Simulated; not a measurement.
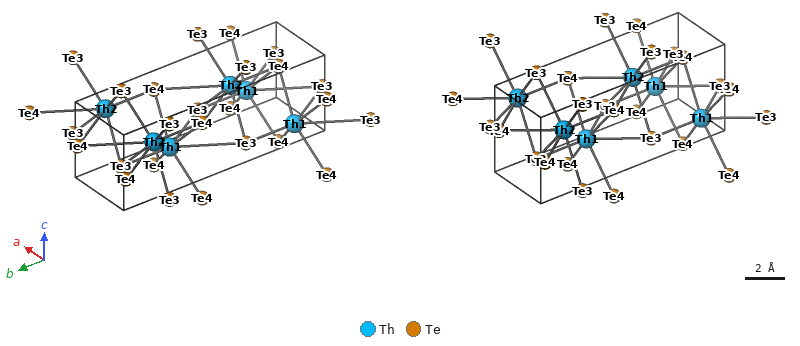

Two geometries of solid ThTe (built on the CrB type) (coarse preliminary run), drawn at one scale. One is the start of a relaxation, the other its converged end. The picture is a ball-and-stick view of the conventional cell (2 times the calculation's cell), seen from a free direction. Lengths and directions refer to the drawn axes.

All numbers below come from DFT PBEsol, scalar-relativistic, plane waves, PAW. Settings: plane-wave cutoff 420 eV; k-point mesh 4 × 4 × 4; occupations gaussian; smearing width 0.05 eV; no spin polarisation; cell relaxed at fixed volume; force threshold 0.04 eV/Å; at most 40 steps.

**Which of the two is the end point?**

The right one is the relaxed one. Case: volume 30.485 Å^3/atom. The largest moves relative to the cell, 0.29 Å, are those of Th1 and Th2. Th1 goes along −b. Largest moves by element: Th 0.29 Å, Te 0.09 Å. The drawn cell changes at constant volume: a 4.107 → 3.934 Å (−4.2 %), b 13.017 → 11.905 Å (−8.5 %), c 4.562 → 5.207 Å (+14.1 %). Some distances before and after: Th1–Te3 3.947 → 3.349 Å, Th1–Te4 3.116 → 3.276 Å, Th1–Te3 (another image) 3.137 → 3.242 Å. The space group stays Cmcm (No. 63). After 5 accepted moves (7 points after the start) the energy has fallen by 74.8 meV per atom. Largest force component: 0.26 eV/Å at the start, 0.016 eV/Å at the end. The pressure goes from −0.07 to −4.62 GPa. The line search rejected the trial step at point 5 of the run, counted from 0. The SCF was repeated once at an unchanged geometry on a basis and grid sized afresh for the cell, which shifted the energy by 1.5 meV per atom at most. Cost: 15 s on 4 threads of Arm Neoverse V2 (shared host), peak memory 0.52 GiB.
